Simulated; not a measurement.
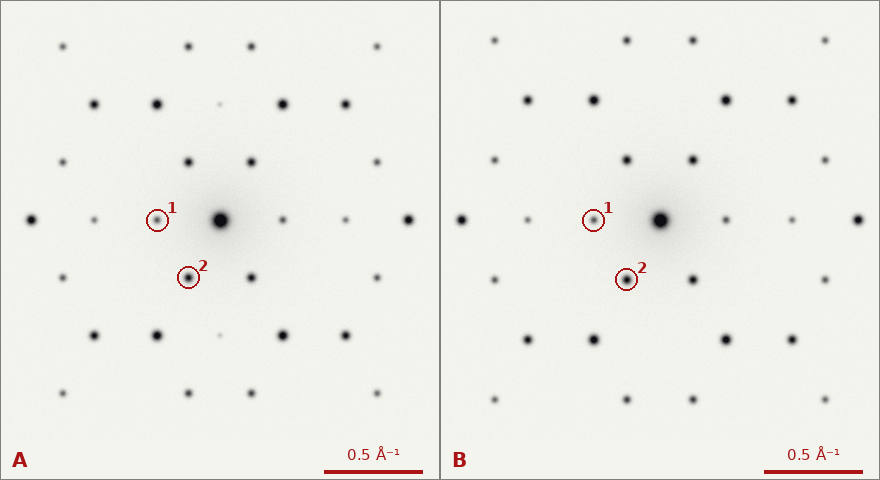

Kinematic electron diffraction patterns (120 kV, B = 0.5 Å², same scale) along [101] of the run's own cell, for the start and the end of one relaxation of HfB with the program, DFT PBE, scalar-relativistic, plane waves, PAW. k mesh 12×12×3. The start is a generated model structure, and the relaxation ends in the nearest stationary point of its symmetry, not necessarily the ground state. Spot 1 is 0 -1 0 and spot 2 is 1 -1 -1 in both.

Start structure:

```
CELL_PARAMETERS angstrom
3.42231 0.00000 0.00000
-1.71115 2.96380 0.00000
0.00000 0.00000 11.13534
ATOMIC_POSITIONS crystal
Hf 0.00000 0.00000 0.00000
B 0.66667 0.33333 0.12500
Hf 0.33333 0.66667 0.25000
B 0.66667 0.33333 0.37500
Hf 0.00000 0.00000 0.50000
B 0.33333 0.66667 0.62500
Hf 0.66667 0.33333 0.75000
B 0.33333 0.66667 0.87500
```

> Which pattern belongs to the start structure, and which to the relaxed one?

B is the start: its cell gives d(1) = 2.964 Å, d(2) = 2.864 Å and an angle of 61.1°. A is the relaxed structure, with d(1) = 3.116 Å (+5.1 %), d(2) = 2.978 Å (+4.0 %) and 61.5°.

> Summarise the relaxation behind the change.

The volume changed by +0.3 % to 14.16 Å³ an atom; with the mean shift removed, the atoms moved by up to 0.15 Å relative to the cell; the space group stayed P6_3/mmc (No. 194); the free energy fell by 59 meV an atom. Relaxed cell: a = 3.598 Å, b = 3.598 Å, c = 10.104 Å, α = 90.00°, β = 90.00°, γ = 120.00°.

The PBE cell relaxation behind this (8 atoms in its input) took 4.1 min of wall time on one thread of Arm Neoverse V1, with a peak memory of 0.53 GiB. Launch command: `dft run input.yaml --threads 1 --pin off --max-ram 2560MiB --backend cpu --events-out ev --progress --plain --runs-dir out`. The host was shared, and the program was a development build.
